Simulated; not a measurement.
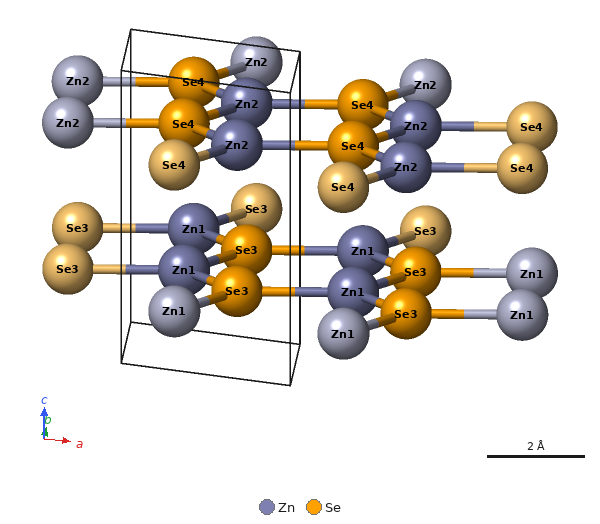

Fig. 1: The input geometry (ball-and-stick view of the cell of the calculation, repeated 2 × 2 × 1, seen at an oblique angle; neighbours outside the cell are drawn fainter; atoms are numbered from 1 in the order of the input). Near neighbours in the crystal (not all of them lie inside the picture): Zn has 3 Se at 2.40 Å; Se has 3 Zn at 2.40 Å.

**GW calculation of ZnSe**

ZnSe (P6₃/mmc, 4 atoms in the cell), computed with G0W0 on r2SCAN, plane waves, PAW, no spin polarisation.

The structure was built on a prototype by a generator. The geometry comes from this level: r2SCAN. It belongs to a series of runs on one base structure; here: starting point. Figures and captions count atoms from 1; the log counts them from 0 in places.

### The input
```yaml
crystal:
  lattice:
    - [4.1513888412, 0.0, 0.0]
    - [-2.0756944206, 3.5952081974, 0.0]
    - [0.0, 0.0, 6.1747441704]
  atoms:
    - { symbol: Zn, position: [0.3333333333, 0.6666666667, 0.25] }
    - { symbol: Zn, position: [0.6666666667, 0.3333333333, 0.75] }
    - { symbol: Se, position: [0.6666666667, 0.3333333333, 0.25] }
    - { symbol: Se, position: [0.3333333333, 0.6666666667, 0.75] }
kpoints:
  mp_grid: { grid: [6, 6, 2] }
hamiltonian:
  xc: r2scan
scf:
  occupations: { method: fixed }
gw:
  n_empty_bands: 346
  ecut_chi: 140
  qp_bands: [v2, c2]
  qp_kpoints: band_edges
  screening: { model: contour_deformation }
```

Command:
```bash
dft run input.yaml --threads 2 --pin off --max-ram 3686MiB --backend cpu --events-out ev --progress --plain --runs-dir out
```

### What the program printed
```
Engine: dft, aarch64-unknown-linux-gnu
Pseudopotentials: kind: paw
Pseudopotential: Zn, paw, valence charge 12, recommended cutoff 500 eV (meta_gga), Zn.paw
Pseudopotential: Se, paw, valence charge 16, recommended cutoff 500 eV (meta_gga), Se.paw
Functional definition: r2SCAN
  parameter k0 = 0.174
  parameter k1 = 0.065
  parameter a1 = 4.9479
  exchange = r2scan_x(k0 = k0, k1 = k1, a1 = a1)
  correlation = r2scan_c
Crystal: 4 atoms, lattice volume = 92.159 Å³
Basis set: ecut = 500 eV, 2345 PW (Γ), exchange–correlation on 128×128×192 points (64 copies of the dense FFT grid, shifted against one another)
Bands: 34, of which v1, the nominal top of the filled ones, is band 28 counted from 1 (27 counted from 0)
Symmetry: 24 space group operations
Space group: P63/mmc (ITA 194), of the structure as read, at distance tolerance 4.5e-5 Å
k-points: 14 of 72
Non-local potential: Zn, projectors of the file, l = 0: 2, l = 1: 2, l = 2: 3, l = 3: 1
Non-local potential: Se, projectors of the file, l = 0: 2, l = 1: 2, l = 2: 3, l = 3: 1
PAW form: soft (Blöchl's): semilocal exchange-correlation on the pseudo side does not see the compensation charge
PAW frozen core: Zn, regenerated for the run's functional (the file was generated under x = pbe(κ = 0.804, μ = 0.2195149727645171), c = pbe(β = 0.06672455060314922))
PAW frozen core: Se, regenerated for the run's functional (the file was generated under x = pbe(κ = 0.804, μ = 0.2195149727645171), c = pbe(β = 0.06672455060314922))
PAW one-centre angular grid: Zn, 590 points (default); XC on 261 of its mesh's 2673 points in the sphere
PAW one-centre angular grid: Se, 590 points (default); XC on 160 Gauss nodes
Initial density: superposition of atomic densities (neutral atoms: chi_scale 0, normalization atom), corrected by the library's trained network
Initial wavefunctions: pseudopotential atomic-orbital guess
Functional: x = r2scan, c = r2scan; τ floored in thin density (d = 2e-4 eV/Å³)
SCF iter   1: F=—  HF=-17610.209765 eV  |F-HF|=—  |Δ(HF+E_count)|=         —  Δρ=1.41e-2  dr2=8.63e-2  dr2_τ=1.24e-2  ethr=1.77e-3  ⟨swp⟩=4.8  Hψ=1762  notcnv=0  defer=55
preconditioner: auto → Resta (q_TF=auto, 2.511 Å⁻¹)  ε∞=4.8  [insulator: Δε(μ)=0.806 eV  Ē_g=11.828 eV  n_scr=22 (ndim 8)  ℏωp=23.2 eV  f_vac=0.120  ε∞_Penn≈4.8]
SCF iter   2: F=—  HF=-17610.204116 eV  |F-HF|=—  |Δ(HF+E_count)|=   5.65e-3  Δρ=2.46e-3  dr2=6.37e-3  dr2_τ=3.95e-4  ethr=1.54e-4  ⟨swp⟩=2.1  Hψ=843  notcnv=0  defer=55
SCF iter   3: F=—  HF=-17610.202417 eV  |F-HF|=—  |Δ(HF+E_count)|=   1.70e-3  Δρ=3.15e-3  dr2=5.14e-3  dr2_τ=2.52e-5  ethr=1.14e-5  ⟨swp⟩=2.0  Hψ=705  notcnv=0  defer=55
SCF iter   4: F=—  HF=-17610.202182 eV  |F-HF|=—  |Δ(HF+E_count)|=   2.35e-4  Δρ=9.62e-4  dr2=6.86e-4  dr2_τ=7.04e-6  ethr=9.17e-6  ⟨swp⟩=3.0  Hψ=867  notcnv=0  defer=55
SCF iter   5: F=—  HF=-17610.202128 eV  |F-HF|=—  |Δ(HF+E_count)|=   5.41e-5  Δρ=2.24e-4  dr2=5.40e-5  dr2_τ=9.89e-7  ethr=1.23e-6  ⟨swp⟩=3.0  Hψ=873  notcnv=0  defer=55
SCF iter   6: F=—  HF=-17610.202161 eV  |F-HF|=—  |Δ(HF+E_count)|=   3.32e-5  Δρ=8.87e-5  dr2=6.94e-6  dr2_τ=3.96e-8  ethr=9.64e-8  ⟨swp⟩=2.0  Hψ=698  notcnv=0  defer=24
SCF iter   7: F=—  HF=-17610.202163 eV  |F-HF|=—  |Δ(HF+E_count)|=   1.70e-6  Δρ=1.21e-5  dr2=2.30e-7  dr2_τ=3.88e-9  ethr=1.24e-8  ⟨swp⟩=2.0  Hψ=704  notcnv=0  defer=24
SCF iter   8: F=-17610.202163 eV  HF=-17610.202163 eV  |F-HF|=7.69e-9  |Δ(HF+E_count)|=   1.23e-8  Δρ=3.99e-6  dr2=2.37e-8  dr2_τ=4.18e-10  ethr=1.79e-10  ⟨swp⟩=7.2  Hψ=1576  notcnv=0
SCF 1 converged in 8 iterations: F = -17610.202163 eV  dr2 = 2.37e-8
  greatest PAW one-centre occupation: 1.000 electrons in one spin orbital (limit 2), on the Se atom at site 3 (counted from 0), in its partial waves of l = 2
```

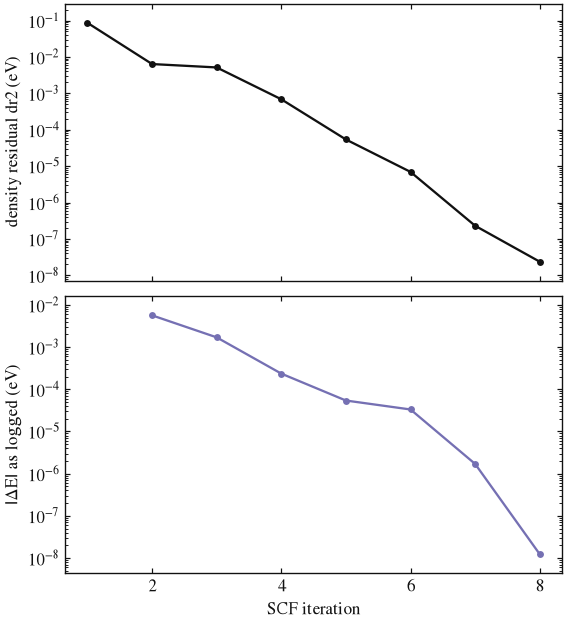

Fig. 2: Convergence of the self-consistent field: density residual dr2 and size of the energy change against the SCF iteration. The residual falls at every step.

```
NSCF: frozen V_eff on 14 k-points
G₀W₀ screening: q 1/14
G₀W₀ screening: q 2/14 (q-point 11)
G₀W₀ screening: q 3/14 (q-point 12)
G₀W₀ screening: q 4/14 (q-point 3)
G₀W₀ screening: q 5/14 (q-point 4)
G₀W₀ screening: q 6/14 (q-point 5)
G₀W₀ screening: q 7/14 (q-point 6)
G₀W₀ screening: q 8/14 (q-point 9)
G₀W₀ screening: q 9/14 (q-point 10)
G₀W₀ screening: q 10/14 (q-point 7)
G₀W₀ screening: q 11/14 (q-point 8)
G₀W₀ screening: q 12/14 (q-point 13)
G₀W₀ screening: q 13/14 (q-point 14)
G₀W₀ screening: q 14/14 (q-point 2)
G₀W₀ self-energy: k 1/11
G₀W₀ self-energy: k 2/11
G₀W₀ self-energy: k 3/11
G₀W₀ self-energy: k 4/11
G₀W₀ self-energy: k 5/11
G₀W₀ self-energy: k 6/11
G₀W₀ self-energy: k 7/11
G₀W₀ self-energy: k 8/11
G₀W₀ self-energy: k 9/11
G₀W₀ self-energy: k 10/11
G₀W₀ self-energy: k 11/11
SCF converged after 8 iterations
Free energy (F): -17610.202163 eV
Harris-Foulkes:  -17610.202163 eV  (|F-HF|=7.69e-9)
Internal energy: -17610.202163 eV  (E = F + TS)
E sigma→0 (E₀):  -17610.202163 eV
Fermi energy:    6.687176 eV
--- Per-component energies (eV) ---
  E_band       = -805.800581
  E_kinetic    = 498.914834
  E_local      = -8836.617789  (includes V_loc(G=0)·N_el)
  E_nonlocal   = 46.903293
  E_hartree    = 4098.308994
  E_xc         = -443.739043
  E_vxc        = -317.341597  (∫ρ·V_xc dr)
  E_paw        = -7552.134288  (= ΣΔE_a)
  E_vpaw       = -410.249587  (= ΣTr[D̂ρ^β])
  E_aug_tail   = -0.000528  (compensation charges beyond the density's cutoff)
  E_vtau       = 15.965060  (kinetic-family band-sum trace: ∫τ·v_τ [+ j·A + Jᵃ·Aᵃ] dr)
  E_ewald      = -5417.942857
  E_core_change = -3.894778  (= ΣΔE_core)
  E_smearing   = -0.000000  (= −TS)
  E_closure    = -0.000000  (closes the sum)
  Σ components = -17610.202163   (vs F -17610.202163, Δ=0.00e0)
--- Band table (eV; the first three rows and the last of 14) ---
  k-point 0: bands = ["-41.1458", "-41.1458", "-41.1458", "-41.1458", "-41.0658", "-41.0658", "-41.0654", "-41.0654", "-41.0467", "-41.0467", "-7.2880", "-6.3952", "-0.6055", "-0.6055", "-0.5835", "-0.5835", "-0.1717", "-0.1643", "-0.1643", "-0.0943", "-0.0943", "0.1527", "2.2437", "5.1709", "5.1709", "5.9844", "5.9844", "6.6872", "7.5283", "8.1379", "12.0975", "12.0975", "13.4426", "13.4426"]
  k-point 1: bands = ["-41.1458", "-41.1458", "-41.1458", "-41.1458", "-41.0656", "-41.0656", "-41.0656", "-41.0656", "-41.0467", "-41.0467", "-6.8710", "-6.8710", "-0.6006", "-0.6006", "-0.6006", "-0.6006", "-0.1549", "-0.1549", "-0.1243", "-0.1243", "-0.1243", "-0.1243", "4.1243", "4.1243", "5.5670", "5.5670", "5.5670", "5.5670", "8.7634", "8.7634", "12.4672", "12.4672", "12.4672", "12.4672"]
  k-point 2: bands = ["-41.1458", "-41.1458", "-41.1457", "-41.1457", "-41.0658", "-41.0658", "-41.0654", "-41.0654", "-41.0467", "-41.0467", "-7.1320", "-6.3168", "-0.5892", "-0.5731", "-0.5499", "-0.5238", "-0.1868", "-0.1720", "-0.1584", "-0.1380", "-0.0918", "0.1489", "2.5485", "3.7149", "4.5255", "4.7344", "5.6764", "6.5297", "8.7977", "9.5341", "11.7444", "13.0035", "13.3325", "13.7103"]
  k-point 13: bands = ["-41.1458", "-41.1458", "-41.1457", "-41.1457", "-41.0656", "-41.0656", "-41.0656", "-41.0656", "-41.0465", "-41.0465", "-6.2469", "-6.2469", "-0.3984", "-0.3984", "-0.2943", "-0.2943", "-0.2918", "-0.2918", "-0.1641", "-0.1641", "0.0898", "0.0898", "1.4146", "1.4146", "2.9056", "2.9056", "6.1009", "6.1009", "10.8492", "10.8492", "12.8344", "12.8344", "13.5808", "13.5808"]
--- G₀W₀: contour deformation, 7 samples at zero and on the imaginary axis and 1 off it, 72 q-points, 346 empty bands' worth ---
  eigenvalues of the whole cell's RPA ε∞ on this k-mesh (on a slab, of 1 + 4πα/V) = 7.1504, 7.1504, 7.3651; static W/v taken at q = 0 is 0.137290
  bands read: the sum over 374 bands ends inside a degenerate multiplet in 2 slots, whose members it reads at an even weight; the widest, k=1: bands 373 to 376 (counted from 1) at 2/4 each
  gw.qp_kpoints: band_edges: 11 of 14 stored k-points solved, in 1 pass; an edge of the gap read off the rows below is read off those points alone
    valence top: of the k-points left out ik 8 came nearest to being solved in a further pass, in band 28 (counted from 1, as in the quasiparticle table): it holds the edge there only if its correction is more favourable than any solved in that band by at least 0.529 eV; those differ by 0.138 eV
    conduction bottom: of the k-points left out ik 8 came nearest to being solved in a further pass, in band 29 (counted from 1, as in the quasiparticle table): it holds the edge there only if its correction is more favourable than any solved in that band by at least 2.151 eV; those differ by 0.326 eV
    ik  band        ε_KS         Σx   Σc(E_QP)       V_xc       Z   E_QP_lin       E_QP  E_QP is
     0    27      5.9844   -22.1256     2.0659   -19.4882  0.7738     5.4059     5.4130  root
     0    28      6.6872   -17.8603     1.7518   -15.5925  0.7673     6.1654     6.1713  root
     0    29      7.5283    -9.5225    -3.6997   -13.4543  0.7963     7.7612     7.7604  root
     0    30      8.1379    -9.8847    -3.7873   -13.8324  0.7998     8.2986     8.2982  root
     1    27      5.5670   -22.0363     2.2338   -19.1829  0.7708     4.9385     4.9475  root
     1    28      5.5670   -22.0363     2.2338   -19.1829  0.7708     4.9385     4.9475  root
     1    29      8.7634    -9.5078    -3.9306   -13.6780  0.7922     9.0039     9.0030  root
     1    30      8.7634    -9.5078    -3.9306   -13.6780  0.7922     9.0039     9.0030  root
     2    27      5.6764   -21.2944     2.0648   -18.6499  0.7718     5.0893     5.0967  root
     2    28      6.5297   -18.0500     1.8263   -15.6904  0.7663     5.9899     5.9964  root
     2    29      8.7977    -9.9448    -3.7657   -13.9596  0.7906     9.0478     9.0468  root
     2    30      9.5341   -10.6395    -3.8355   -14.6846  0.7904     9.7444     9.7436  root
     3    27      5.2548   -19.7095     2.2643   -16.8184  0.7613     4.6176     4.6280  root
     3    28      5.2548   -19.7095     2.2643   -16.8184  0.7613     4.6176     4.6280  root
     3    29      9.7724    -9.4480    -4.1144   -13.8328  0.7865    10.0442    10.0429  root
     3    30      9.7724    -9.4480    -4.1144   -13.8328  0.7865    10.0442    10.0429  root
     4    27      5.0995   -19.8207     2.0815   -17.1510  0.7670     4.5031     4.5113  root
     4    28      5.9615   -18.2395     2.0341   -15.6200  0.7625     5.3676     5.3761  root
     4    29      9.0255    -8.2274    -3.7896   -12.2175  0.7968     9.2267     9.2260  root
     4    30     10.3669    -9.5775    -4.0947   -13.9313  0.7870    10.6273    10.6260  root
     5    27      5.5166   -19.2770     2.2439   -16.4233  0.7604     4.8969     4.9067  root
     5    28      5.5166   -19.2770     2.2439   -16.4233  0.7604     4.8969     4.9067  root
     5    29      9.9340    -8.0930    -3.9634   -12.2483  0.7938    10.1265    10.1259  root
     5    30      9.9340    -8.0930    -3.9634   -12.2483  0.7938    10.1265    10.1259  root
     6    27      4.8319   -19.0889     2.0770   -16.4247  0.7650     4.2360     4.2446  root
     6    28      5.3759   -18.2508     2.2356   -15.3864  0.7574     4.7361     4.7471  root
     6    29      8.8315    -8.0967    -3.6972   -11.9702  0.7992     9.0083     9.0079  root
     6    30     10.3753    -9.3348    -4.0591   -13.6485  0.7886    10.6311    10.6299  root
     7    27      5.7430   -19.5331     2.2117   -16.7267  0.7617     5.1395     5.1483  root
     7    28      5.7430   -19.5331     2.2117   -16.7267  0.7617     5.1395     5.1483  root
     7    29      9.8535    -8.4391    -3.8432   -12.4585  0.7955    10.0302    10.0297  root
     7    30      9.8535    -8.4391    -3.8432   -12.4585  0.7955    10.0302    10.0297  root
    11    27      5.8935   -19.7735     2.1901   -16.9946  0.7632     5.2962     5.3047  root
    11    28      5.8935   -19.7735     2.1901   -16.9946  0.7632     5.2962     5.3047  root
    11    29     10.7970    -7.2886    -4.0052   -11.3817  0.7919    10.8849    10.8848  root
    11    30     10.7970    -7.2886    -4.0052   -11.3817  0.7919    10.8849    10.8848  root
    12    27      4.7049   -18.1527     2.4819   -15.0171  0.7474     4.0377     4.0512  root
    12    28      4.7049   -18.1527     2.4819   -15.0171  0.7474     4.0377     4.0512  root
    12    29     11.9201    -5.6335    -3.6691    -9.2475  0.8043    11.8651    11.8650  root
    12    30     12.0599    -9.7519    -4.6703   -14.7935  0.7604    12.4351    12.4313  root
    13    27      6.1009   -20.0828     2.1724   -17.3345  0.7642     5.5172     5.5251  root
    13    28      6.1009   -20.0828     2.1724   -17.3345  0.7642     5.5172     5.5251  root
    13    29     10.8492    -6.3069    -4.0727   -10.4003  0.7932    10.8699    10.8698  root
    13    30     10.8492    -6.3069    -4.0727   -10.4003  0.7932    10.8699    10.8698  root
```

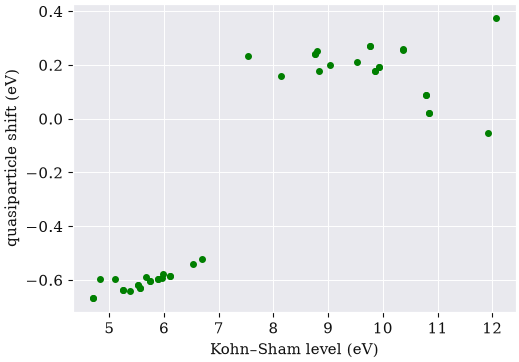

Fig. 3: Quasiparticle corrections (linearised) against the Kohn–Sham levels, for the bands and k-points computed. On this mesh the gap goes from 0.84 to 1.59 eV.

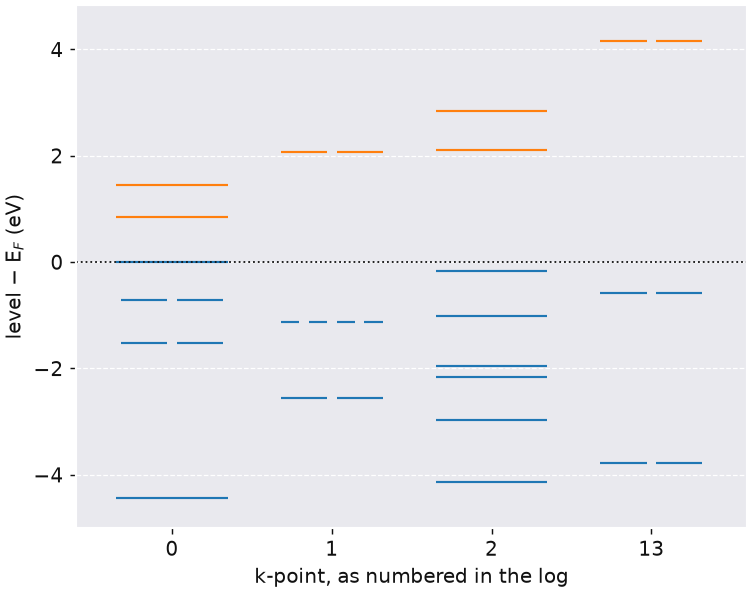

Fig. 4: Kohn–Sham levels near the Fermi level (dotted) at the few k-points that the log prints; levels within 0.02 eV of each other stand side by side. Among these points the highest filled and lowest empty levels are 0.84 eV apart, which is the gap on the mesh.

### Key numbers

```tsv
quantity	value
outcome	converged
space group (tolerance 0.01 Å)	P6₃/mmc (194)
electrons treated	56
free energy	−17610.2022 eV
Fermi energy	6.687 eV
gap on the k-point mesh	0.84 eV
quasiparticle gap on the mesh	1.59 eV
hardware	2 threads of Arm Neoverse V1, 24 GiB of memory available, shared host
wall time	6.7 min (CPU time 13 min)
peak memory	1 GiB
```

The GW levels are not extrapolated in basis or mesh.
